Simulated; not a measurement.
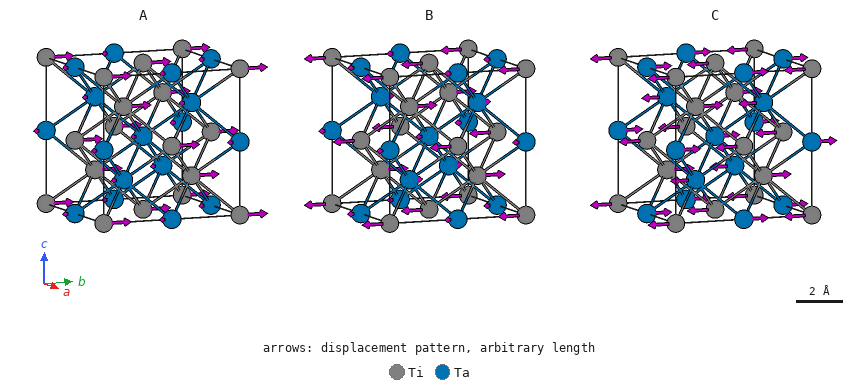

Modes of solid TaTi (a generated structure), space group Fd-3m (No. 227), at the zone centre (one member of each degenerate set). The purple arrows give the relative displacements of the atoms. A ball-and-stick model of the conventional cell (4 times the calculation's cell), seen slightly off an axis. Lengths and directions refer to the drawn axes.

These are results of an electronic-structure code, DFT PBE, scalar-relativistic, plane waves, PAW, not measurements.

The frequencies depend somewhat on the k-mesh and the smearing.

Give the symmetry species and the selection rules of each.

Answer. A is T₁u, infrared-active by symmetry (87 cm⁻¹). B is T₂g, Raman-active by symmetry (197 cm⁻¹). C is T₂g, Raman-active by symmetry (78 cm⁻¹). The crystal has a centre of inversion, so no mode is both. In a metal the free carriers screen the infrared response.

Timing: the PBE phonon run behind this took 7.8 min of wall time on one thread of Intel Xeon 6975P-C (Granite Rapids), with a peak memory of 2.5 GiB. The host was shared, and the program was a development build.
